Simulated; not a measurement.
Al3Ru2

Input file:

```
crystal:
  lattice:
    - [4.5238879394, 0.0, 0.0]
    - [0.0, 4.5238879394, 0.0]
    - [0.0, 0.0, 4.5238879394]
  atoms:
    - { symbol: Al, position: [0.0, 0.5, 0.5] }
    - { symbol: Al, position: [0.5, 0.0, 0.5] }
    - { symbol: Al, position: [0.5, 0.5, 0.0] }
    - { symbol: Ru, position: [0.5, 0.5, 0.5] }
    - { symbol: Ru, position: [0.0, 0.0, 0.0], spin: 1.03 }
basis:
  ecutwfc: 420
kpoints:
  mp_grid: { grid: [8, 8, 8] }
hamiltonian:
  xc: pbe
scf:
  occupations: { method: gaussian, width: 0.1 }
output:
  forces: true
  stress: true
  eigenvalues: true
  populations: true
  write_density: true
  write_potential: true
  elf: true
  volumetric_format: npy
magnetization:
  spin_polarized: true
relax:
  adjacent_minimum: "off"
  f_tol: 0.01
  max_steps: 80
  cell: { stress_tol: 0.05 }
```

Launched as:

```sh
dft run input.yaml --threads 1 --pin off --max-ram 2560MiB --backend cpu --events-out ev --progress --plain --runs-dir out
```

Below, planes, directions and counts refer to the conventional cell (a = 4.53 Å, b = 4.53 Å, c = 4.53 Å, α = 90.00°, β = 90.00°, γ = 90.00°).

The fields are those of the run's last geometry, not of the input's.

Space group Pm-3m; a structure generated by program, which may or may not match a known phase; spin-polarised.

These are results of an electronic-structure code, DFT PBE, scalar-relativistic, plane waves, PAW, not measurements.

Question: Predict the valence pseudo-density, electron localisation function and spin density between the atoms.

Answer: Al–Ru (2.27 Å): ρ is about 0.61 e/Å³ halfway; the ELF is about 0.40 at the midpoint.
The spin density sits on Ru: +0.7 μB in one cell of 5 atoms: parallel moments, as they must be, since the calculation's own cell holds one magnetic site. The cell of the calculation (5 atoms) carries 0.7 μB of net spin moment.

Question: Does the calculation give a band gap?

Answer: It has no gap at the Fermi level at this level of theory.

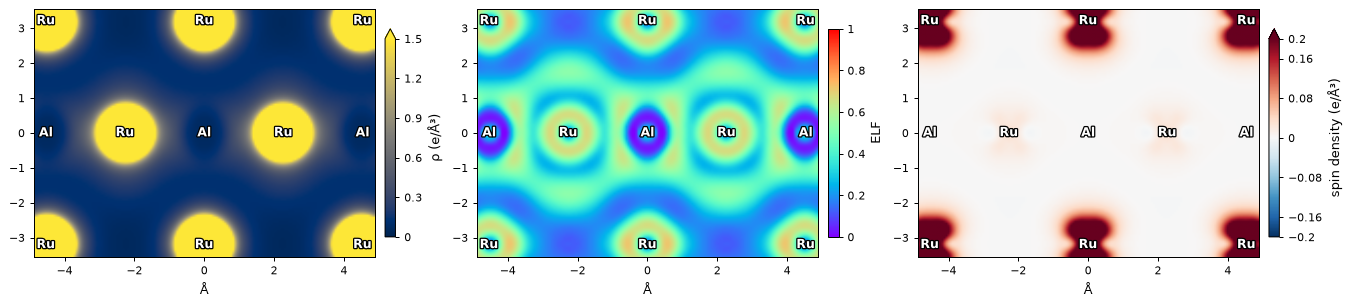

Computed valence pseudo-density, electron localisation function and spin density on the (011) plane of the conventional cell, in this order. 

In a PAW calculation such maps are meaningful between the atoms, not at the nuclei.

Cost: the PBE cell relaxation behind this (5 atoms in its input) needed 1.7 min of wall time on one thread of Intel Xeon at 2.5 GHz (Skylake/Cascade Lake), with a peak memory of 0.48 GiB. The host was shared with other jobs. The program was a development build.
